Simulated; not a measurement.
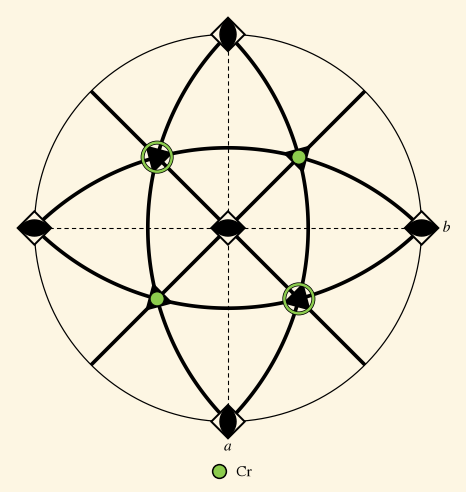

Directions from one chromium atom at (3/4, 3/4, 3/4) to its bonded neighbours, in stereographic projection down c (filled: above the plane of the page or in it, open: below). Crystal: Cr, the end point of a relaxation with DFT, LDA (PW92), plane waves (420 eV) with PAW, scalar-relativistic; the starting structure was generated, so it need not be a known form of this composition. Symmetry computed with spglib at a tolerance of 0.002 Å; standard conventional cell.

Neighbours are counted up to 2.40 Å for Cr. The symmetry elements of the site are drawn in: heavy lines are mirror planes (a heavy rim: a mirror in the plane of the page); lens, triangle, square and hexagon are 2-, 3-, 4- and 6-fold axes, a lens in an open square is −4, a triangle in an open hexagon −6; thin dashed diameters join the ends of axes that lie in the page; a small open circle marks inversion.

```yaml
crystal:
  lattice:
    - [4.94276, 0.00000, 0.00000]
    - [0.00000, 4.94276, 0.00000]
    - [0.00000, 0.00000, 4.94276]
  atoms:
    - { symbol: Cr, position: [0.75000, 0.75000, 0.75000] }
    - { symbol: Cr, position: [0.00000, 0.50000, 0.00000] }
    - { symbol: Cr, position: [0.75000, 0.25000, 0.25000] }
    - { symbol: Cr, position: [0.00000, 0.00000, 0.50000] }
    - { symbol: Cr, position: [0.25000, 0.75000, 0.25000] }
    - { symbol: Cr, position: [0.50000, 0.50000, 0.50000] }
    - { symbol: Cr, position: [0.25000, 0.25000, 0.75000] }
    - { symbol: Cr, position: [0.50000, 0.00000, 0.00000] }
```

> How many neighbours are there, and at what angles?

4: 4 Cr at 2.14 Å. Angles between bonds: 109° (6×).

> What is the site's symmetry in the crystal?

Point group -43m (Td), order 24: three −4 axes, four threefold axes, six mirror planes. In No. 227, Fd-3m, origin choice 1 this is Wyckoff position 8b.

Run time: the run behind this (2 atoms in its input) needed 4.9 s on 2 threads (processor not recorded). The program was a development build.
